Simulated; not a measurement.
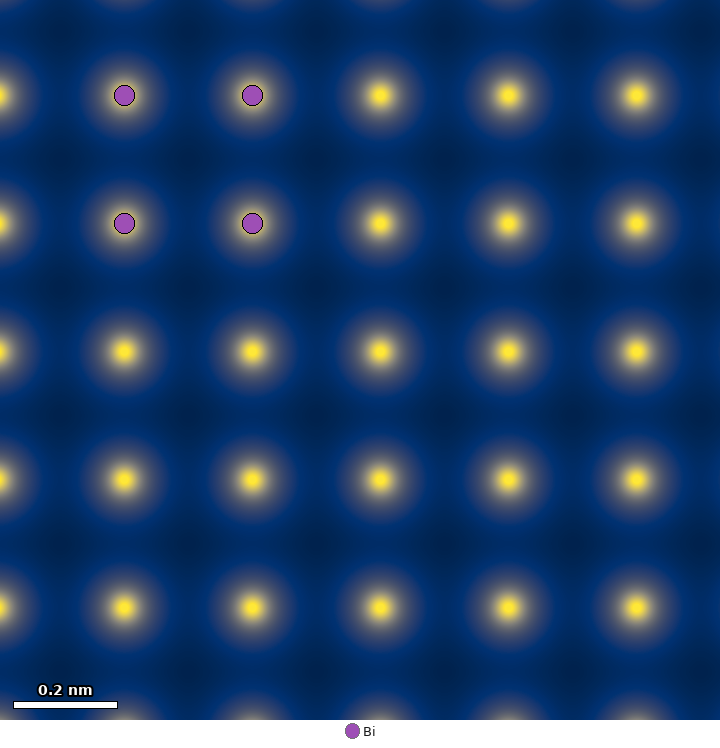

Projected-potential map of Bi (Fm-3m, No. 225) along [001]. Computed as the sum of neutral-atom potentials (tabulated electron scattering factors, B = 0.8 Å²) projected along the beam and smoothed by 0.25 Å; brighter is more positive. The display is stretched by a gamma of 0.7; percentages refer to the linear signal. Atomic positions: the input geometry of an electronic-structure calculation (not necessarily at equilibrium); the starting structure was generated, so it need not be a known form of this composition.

Coloured dots in one corner mark the columns of the model.

### Interpret the image.

The columns repeat on a square net with a repeat of 2.49 Å (plane group p4mm). All columns are alike (Bi). The shortest distance between visible columns is 2.49 Å in projection. Along the beam the structure repeats every 4.98 Å (by the cell; the image doesn't show it).

### What mean inner potential do neutral atoms give for this crystal?

About 20 V (the sum of the forward scattering factors over the cell volume; bonding usually lowers the true value).

Time and hardware: the HSE06 single point behind this took 99 s of wall time on 4 threads (processor not recorded). The program was a development build.
